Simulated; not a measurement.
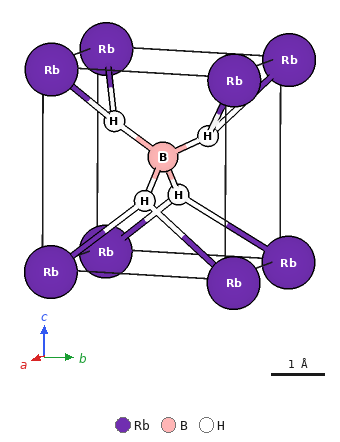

**Figure 1.** The starting structure (ball-and-stick view of the cell of the calculation, seen slightly off an axis).

**Molecular dynamics of RbBH₄**

System: RbBH₄ (6 atoms in the cell).
Method: DFT, PBE, plane waves, PAW.

The structure is a deliberately distorted cell.

### Input
```yaml
crystal:
  lattice:
    - [2.664609, 2.541901, 0.021452]
    - [2.646138, -2.522589, 0.039953]
    - [-0.044725, 0.014089, -3.846896]
  atoms:
    - { symbol: Rb, position: [0.014557, 0.050632, 0.987955] }
    - { symbol: B, position: [0.48668, 0.503643, 0.527418] }
    - { symbol: H, position: [0.495459, 0.24017, 0.690483] }
    - { symbol: H, position: [0.492248, 0.751819, 0.644201] }
    - { symbol: H, position: [0.244657, 0.516849, 0.317905] }
    - { symbol: H, position: [0.728143, 0.477145, 0.333459] }
kpoints:
  mp_grid: { grid: [4, 4, 4] }
magnetization:
  spin_polarized: many
scf:
  occupations: { method: fermi_dirac, width: 0.1 }
  max_iter: 80
hamiltonian:
  pseudopotentials: { kind: paw }
  xc: pbe
basis:
  ecutwfc: 420
md:
  timestep: 0.5
  n_steps: 8
  ensemble: npt_langevin
  temperature: 300.0
  initial_velocities: maxwell_boltzmann
  seed: 431205
  pressure: 0.0
```

Machine: 2 threads of Arm Neoverse V2, 24 GiB of memory available, shared host.

Run as:
```bash
dft run input.yaml --threads 2 --pin off --max-ram 2560MiB --backend cpu --events-out ev --progress --plain --runs-dir out
```

### What the program printed
```
Error: YAML parse error: error: line 16 column 19: invalid boolean (strict mode expects true/false)
  --> <input>:16:19
   |
14 |   mp_grid: { grid: [4, 4, 4] }
15 | magnetization:
16 |   spin_polarized: many
   |                   ^ invalid boolean (strict mode expects true/false)
17 | scf:
18 |   occupations: { method: fermi_dirac, width: 0.1 }
   |
```

### Outcome

| quantity | value |
| --- | --- |
| outcome | refused by the program |
| space group of the start (tolerance 0.01 Å) | P1 (1) |

### Diagnosis

A setting was made wrong on purpose: a value of the wrong type (`magnetization.spin_polarized`). The program refused the input: “YAML parse error: error: line 16 column 19: invalid boolean (strict mode expects true/false) --> <input>:16:19 | 14 | mp_grid: { grid: [4, 4, 4] } 15 | magnetization: 16 | spin_polarized: many | ^ invalid boolean (strict mode expects true/false) 17 | scf: 18 | occupations: { method: fermi_dirac, width: 0.1 } |”

The run behind this (6 atoms in its input) lasted 0.01 s of wall time on 2 threads of Arm Neoverse V2. The machine was shared, so the time is rough. The program was a development build.
